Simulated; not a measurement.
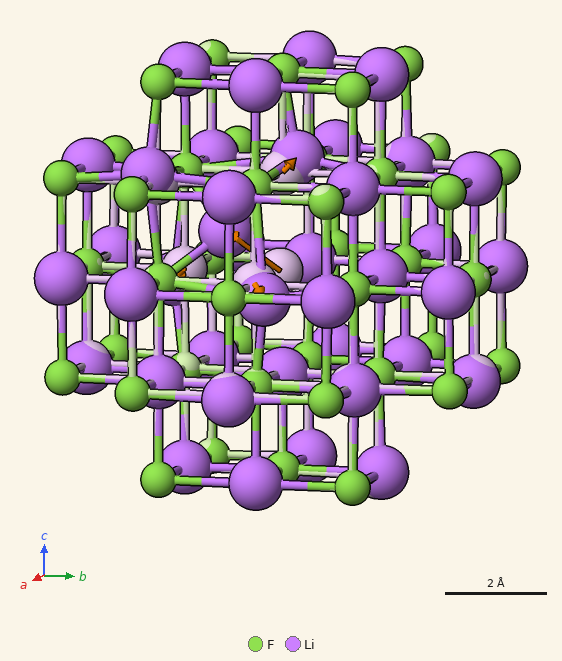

A relaxation of a defect cell of composition F31Li33 (cell charge +1). The starting structure is drawn faded, the final one solid; orange arrows show the displacements, at their true length.

The picture is a ball-and-stick view of the atoms within 5.0 Å of the atom that moves most (axes of the cell of the calculation (origin shifted)), seen slightly off an axis.

All numbers below come from DFT, PBEsol, PAW, plane waves. Set-up: plane-wave cutoff 420 eV; k-point mesh 1 × 1 × 1; mesh shifted by (0.25, 0.25, 0.25); collinear spin; atoms relaxed in a fixed cell; force threshold 0.03 eV/Å; at most 80 steps.

Q: What happened in the run?

A: Over 11 geometry steps the energy falls by 4.343 eV per cell of the calculation. The largest force component goes from 2.8 to 0.024 eV/Å. A Li atom moves most: 1.54 Å along [1 −1 1]. Largest moves by element: Li 1.54 Å, F 0.09 Å. The lattice vectors keep their values. Some distances before and after: Li–Li 3.456 → 2.188 Å, Li–Li 2.031 → 3.242 Å, F–Li 2.826 → 1.761 Å, Li–Li 2.846 → 2.539 Å. New near contacts form, among them: F–Li (2.81 → 1.76 Å), F–Li (2.82 → 1.76 Å), F–Li (2.83 → 1.76 Å). Bond angles that change, for instance: F–Li–F 178.7° → 158.5°, F–Li–F 178.5° → 158.5°, F–Li–F 177.4° → 158.6°. The run took 94 s on 7 threads of Arm Neoverse-V2, peak memory 1.6 GiB.

Limits of the set-up: the periodic images lie only 8.0 Å apart, so the values are limited by the cell's size; the cell is charged, on a uniform background, and energies carry no finite-size correction.
